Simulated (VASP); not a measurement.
Dielectric calculation of Al₂O₃ (part 2 of 2)

Continued. System: Al₂O₃ (10 atoms in the cell). Method: Kohn-Sham DFT of a periodic cell, PBEsol, VASP PAW PBE potentials, recommended, no spin polarisation (VASP 6.6.1); cutoff 520 eV, 4×4×4 k-mesh, fermi-dirac of 0.05 eV. The structure was built on a prototype by a generator; it need not be a known phase.

Geometry of the input (Å; fractional positions):
```
2.7482  0.0000  4.3310
-1.3741  2.3800  4.3310
-1.3741  -2.3800  4.3310
Al 0.3522  0.3522  0.3522
Al 0.1478  0.1478  0.1478
Al 0.6478  0.6478  0.6478
Al 0.8522  0.8522  0.8522
O  0.5563  -0.0563  0.2500
O  -0.0563  0.2500  0.5563
O  0.2500  0.5563  -0.0563
O  0.4437  1.0563  0.7500
O  1.0563  0.7500  0.4437
O  0.7500  0.4437  1.0563
```

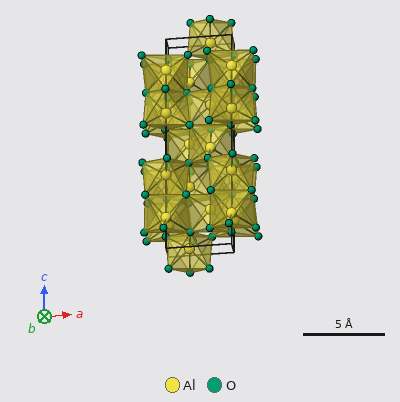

The input geometry (polyhedral view of the cell 3 times as large as that of the calculation, set on its symmetry axes, seen at an oblique angle; polyhedra are completed across the faces of the cell).

### Parts of OUTCAR, continued
```
 k-point     2 :       0.2500    0.0000    0.0000
  band No.  band energies     occupation
      1     -12.8473      2.00000
      2     -11.0549      2.00000
      3     -10.5826      2.00000
      4     -10.5508      2.00000
      5     -10.3197      2.00000
      6     -10.2129      2.00000
      7      -0.6648      2.00000
      8      -0.1377      2.00000
      9       0.0488      2.00000
     10       0.8800      2.00000
     11       1.3762      2.00000
     12       1.7980      2.00000
     13       3.0727      2.00000
     14       3.3373      2.00000
     15       3.6616      2.00000
     16       3.9581      2.00000
     17       4.1906      2.00000
     18       4.5737      2.00000
     19       4.6490      2.00000
     20       4.7157      2.00000
     21       5.2602      2.00000
     22       5.5845      2.00000
     23       5.8866      2.00000
     24       5.9252      2.00000
     25      13.4274      0.00000
     26      15.9869      0.00000
     27      16.0340      0.00000
     28      16.6613      0.00000
     29      16.8743      0.00000
     30      17.2457      0.00000

 k-point     3 :       0.5000    0.0000    0.0000
  band No.  band energies     occupation
      1     -11.9999      2.00000
      2     -11.9999      2.00000
      3     -10.5185      2.00000
      4     -10.5185      2.00000
      5     -10.3886      2.00000
      6     -10.3886      2.00000
      7      -0.4728      2.00000
      8      -0.4728      2.00000
      9       0.7863      2.00000
     10       0.7863      2.00000
     11       2.4073      2.00000
     12       2.4073      2.00000
     13       2.5677      2.00000
     14       2.5677      2.00000
     15       3.8121      2.00000
     16       3.8121      2.00000
     17       4.4761      2.00000
     18       4.4761      2.00000
     19       4.7039      2.00000
     20       4.7039      2.00000
     21       5.1164      2.00000
     22       5.1164      2.00000
     23       5.7624      2.00000
     24       5.7624      2.00000
     25      15.3778      0.00000
     26      15.3778      0.00000
     27      15.5796      0.00000
     28      15.5796      0.00000
     29      17.6450      0.00000
     30      17.6566      0.00000

 k-point     4 :       0.2500    0.2500    0.0000
  band No.  band energies     occupation
      1     -12.7634      2.00000
      2     -10.9477      2.00000
      3     -10.7249      2.00000
      4     -10.5620      2.00000
      5     -10.5096      2.00000
      6     -10.1509      2.00000
      7      -0.3648      2.00000
      8      -0.2369      2.00000
      9       0.4319      2.00000
     10       1.1103      2.00000
     11       1.2172      2.00000
     12       1.7486      2.00000
     13       2.8209      2.00000
     14       3.4616      2.00000
     15       3.6973      2.00000
     16       3.8572      2.00000
     17       4.0899      2.00000
     18       4.2904      2.00000
     19       4.6047      2.00000
     20       5.0396      2.00000
     21       5.0633      2.00000
     22       5.4331      2.00000
     23       5.7709      2.00000
     24       5.8742      2.00000
     25      13.6895      0.00000
     26      16.0511      0.00000
     27      16.0579      0.00000
     28      16.6357      0.00000
     29      17.1495      0.00000
     30      17.3957      0.00000

 k-point     5 :       0.5000    0.2500    0.0000
  band No.  band energies     occupation
      1     -12.1328      2.00000
      2     -11.4945      2.00000
      3     -10.8866      2.00000
      4     -10.7028      2.00000
      5     -10.5519      2.00000
      6     -10.1532      2.00000
      7      -0.1111      2.00000
      8       0.1661      2.00000
      9       0.4188      2.00000
     10       1.1341      2.00000
     11       1.8332      2.00000
     12       1.9311      2.00000
     13       2.6406      2.00000
     14       2.8162      2.00000
     15       3.5661      2.00000
     16       3.8317      2.00000
     17       4.3048      2.00000
     18       4.5833      2.00000
     19       4.6959      2.00000
     20       4.7883      2.00000
     21       5.0885      2.00000
     22       5.2518      2.00000
     23       5.6248      2.00000
     24       5.6835      2.00000
     25      14.9983      0.00000
     26      15.7283      0.00000
     27      15.8491      0.00000
     28      16.3480      0.00000
     29      16.3560      0.00000
     30      16.9457      0.00000

 [... the levels of 7 k-points are left out ...]

 k-point    13 :       0.5000    0.5000    0.5000
  band No.  band energies     occupation
      1     -12.1555      2.00000
      2     -12.1555      2.00000
      3     -10.3607      2.00000
      4     -10.3607      2.00000
      5     -10.3607      2.00000
      6     -10.3607      2.00000
      7       0.3808      2.00000
      8       0.3808      2.00000
      9       1.5314      2.00000
     10       1.5314      2.00000
     11       1.5314      2.00000
     12       1.5314      2.00000
     13       1.9241      2.00000
     14       1.9241      2.00000
     15       3.7476      2.00000
     16       3.7476      2.00000
     17       4.0064      2.00000
     18       4.0064      2.00000
     19       4.0064      2.00000
     20       4.0064      2.00000
     21       5.6573      2.00000
     22       5.6573      2.00000
     23       5.6573      2.00000
     24       5.6573      2.00000
     25      14.6020      0.00000
     26      14.6020      0.00000
     27      16.9796      0.00000
     28      16.9796      0.00000
     29      18.4681      0.00000
     30      18.5051      0.00000

  FORCE on cell =-STRESS in cart. coord.  units (eV):
  Direction    XX          YY          ZZ          XY          YZ          ZX
  --------------------------------------------------------------------------------------
  -------------------------------------------------------------------------------------
  Total        1.1582861      1.1582861      0.7373745      0.0000000      0.0000000      0.0000000
  in kB       21.8370375     21.8370375     13.9016379      0.0000000      0.0000000      0.0000000
  external PRESSURE =      19.1919043 kB  Pullay stress =       0.0000000 kB

 VOLUME and BASIS-vectors are now :
 -----------------------------------------------------------------------------
  energy-cutoff  :      520.00
  volume of cell :       84.98
      direct lattice vectors                 reciprocal lattice vectors
     2.748187280  0.000000000  4.331000000     0.242584147  0.000000000  0.076964519
    -1.374093640  2.380000000  4.331000000    -0.121292073  0.210084034  0.076964519
    -1.374093640 -2.380000000  4.331000000    -0.121292073 -0.210084034  0.076964519

 POSITION                                       TOTAL-FORCE (eV/Angst)
 -----------------------------------------------------------------------------------
      0.00000      0.00000      4.57613        -0.000000      0.000000     -0.050924
      0.00000      0.00000      1.92037        -0.000000      0.000000      0.050924
      0.00000      0.00000      8.41687        -0.000000      0.000000      0.050924
      0.00000      0.00000     11.07263        -0.000000      0.000000     -0.050924
     -0.11144      1.65101      7.57925        -0.040446      0.023351      0.000000
      1.48553     -0.72899      7.57925         0.040446      0.023351     -0.000000
     -1.37409     -0.92201      7.57925        -0.000000     -0.046703     -0.000000
      0.11144     -1.65101      5.41375         0.040446     -0.023351      0.000000
     -1.48553      0.72899      5.41375        -0.040446     -0.023351     -0.000000
      1.37409      0.92201      5.41375        -0.000000      0.046703     -0.000000
 -----------------------------------------------------------------------------------
    total drift:                               -0.000000      0.000000      0.000000

  FREE ENERGIE OF THE ION-ELECTRON SYSTEM (eV)
  ---------------------------------------------------
  free  energy   TOTEN  =       -78.6584731180 eV

  energy  without entropy=      -78.6584731180  energy(sigma->0) =      -78.65847312

 HEAD OF MICROSCOPIC STATIC DIELECTRIC TENSOR (INDEPENDENT PARTICLE, excluding Hartree and local field effects)
 ------------------------------------------------------
           3.366948     0.000000     0.000000
           0.000000     3.366948     0.000000
           0.000000     0.000000     3.323829
 ------------------------------------------------------

 Free energy of the ion-electron system (eV)
  ---------------------------------------------------
  ---------------------------------------------------
  free energy    TOTEN  =        -0.57594021 eV

  energy without entropy =       -0.57594021

------------------------ aborting loop because EDIFF is reached ----------------------------------------

--------------------------------------- Ionic step        2  -------------------------------------------

------------------------ aborting loop because EDIFF is reached ----------------------------------------

--------------------------------------- Ionic step        3  -------------------------------------------

 Free energy of the ion-electron system (eV)
  ---------------------------------------------------
  ---------------------------------------------------
  free energy    TOTEN  =        -0.56668137 eV

  energy without entropy =       -0.56668137

------------------------ aborting loop because EDIFF is reached ----------------------------------------

 PIEZOELECTRIC TENSOR FIELD DIRECTION 3  (e Angst)
 -----------------------------------------------------------------------------
    -0.00018  0.00000 -0.00000           ( -0.00001  0.00000 -0.00000)
     0.00000 -0.00018 -0.00000           (  0.00000 -0.00001  0.00000)
     0.00000 -0.00000  0.00000           ( -0.00000  0.00000 -0.00004)

 PIEZOELECTRIC TENSOR FIELD DIRECTION 3  (C/m^2)
 -----------------------------------------------------------------------------
    -0.00003  0.00000 -0.00000
     0.00000 -0.00003 -0.00000
     0.00000 -0.00000  0.00000

 MACROSCOPIC STATIC DIELECTRIC TENSOR (including local field effects in DFT)
 ------------------------------------------------------
           3.271130     0.000000     0.000000
           0.000000     3.271130    -0.000000
           0.000000     0.000000     3.235947
 ------------------------------------------------------

 PIEZOELECTRIC TENSOR (including local field effects)  for field in x, y, z        (e  Angst)
          XX          YY          ZZ          XY          YZ          ZX
  --------------------------------------------------------------------------------
  x     0.00000     0.00000     0.00000     0.00000     0.00000     0.00000
  y     0.00000     0.00000     0.00000     0.00000     0.00000     0.00000
  z     0.00000     0.00000     0.00000     0.00000     0.00000     0.00000

 PIEZOELECTRIC TENSOR (including local field effects)  for field in x, y, z        (C/m^2)
          XX          YY          ZZ          XY          YZ          ZX
  --------------------------------------------------------------------------------
  x     0.00000     0.00000     0.00000     0.00000     0.00000     0.00000
  y     0.00000     0.00000     0.00000     0.00000     0.00000     0.00000
  z     0.00000     0.00000     0.00000     0.00000     0.00000     0.00000

 BORN EFFECTIVE CHARGES (including local field effects) (in |e|, cummulative output)
 ---------------------------------------------------------------------------------
 ion    1
    1     2.95518    -0.03005    -0.00000
    2     0.03005     2.95518    -0.00000
    3    -0.00000     0.00000     2.92661
 ion    2
    1     2.95518     0.03005    -0.00000
    2    -0.03005     2.95518     0.00000
    3    -0.00000    -0.00000     2.92661
 ion    3
    1     2.95518    -0.03005     0.00000
    2     0.03005     2.95518    -0.00000
    3    -0.00000     0.00000     2.92661
 ion    4
    1     2.95518     0.03005     0.00000
    2    -0.03005     2.95518     0.00000
    3    -0.00000    -0.00000     2.92661
 ion    5
    1    -2.01959     0.08568     0.12761
    2     0.08568    -1.92065     0.22103
    3     0.17455     0.30233    -1.95108
 ion    6
    1    -2.01959    -0.08568     0.12761
    2    -0.08568    -1.92065    -0.22103
    3     0.17455    -0.30233    -1.95108
 ion    7
    1    -1.87118     0.00000    -0.25523
    2     0.00000    -2.06906     0.00000
    3    -0.34910     0.00000    -1.95108
 ion    8
    1    -2.01959     0.08568     0.12761
    2     0.08568    -1.92065     0.22103
    3     0.17455     0.30233    -1.95108
 ion    9
    1    -2.01959    -0.08568     0.12761
    2    -0.08568    -1.92065    -0.22103
    3     0.17455    -0.30233    -1.95108
 ion   10
    1    -1.87118     0.00000    -0.25523
    2     0.00000    -2.06906     0.00000
    3    -0.34910     0.00000    -1.95108
```

### CONTCAR
```
Al2O3
   1.00000000000000
     2.7481872799999998    0.0000000000000000    4.3310000000000004
    -1.3740936399999999    2.3799999999999999    4.3310000000000004
    -1.3740936399999999   -2.3799999999999999    4.3310000000000004
  Al              O
     4     6
Direct
     0.3522000000000034    0.3522000000000034    0.3522000000000034
     0.1477999999999966    0.1477999999999966    0.1477999999999966
     0.6477999999999966    0.6477999999999966    0.6477999999999966
     0.8522000000000034    0.8522000000000034    0.8522000000000034
     0.5563000000000002    0.9436999999999998    0.2500000000000000
     0.9436999999999998    0.2500000000000000    0.5563000000000002
     0.2500000000000000    0.5563000000000002    0.9436999999999998
     0.4436999999999998    0.0563000000000002    0.7500000000000000
     0.0563000000000002    0.7500000000000000    0.4436999999999998
     0.7500000000000000    0.4436999999999998    0.0563000000000002

  0.00000000E+00  0.00000000E+00  0.00000000E+00
  0.00000000E+00  0.00000000E+00  0.00000000E+00
  0.00000000E+00  0.00000000E+00  0.00000000E+00
  0.00000000E+00  0.00000000E+00  0.00000000E+00
  0.00000000E+00  0.00000000E+00  0.00000000E+00
  0.00000000E+00  0.00000000E+00  0.00000000E+00
  0.00000000E+00  0.00000000E+00  0.00000000E+00
  0.00000000E+00  0.00000000E+00  0.00000000E+00
  0.00000000E+00  0.00000000E+00  0.00000000E+00
  0.00000000E+00  0.00000000E+00  0.00000000E+00
```

The VASP run behind this (10 atoms in its input) took 3.4 min of wall time on one MPI rank of Intel Xeon 6975P-C (Granite Rapids). Command: `mpirun -np 1 vasp_std > vasp.out`. The host was shared with other jobs, which can slow a run.
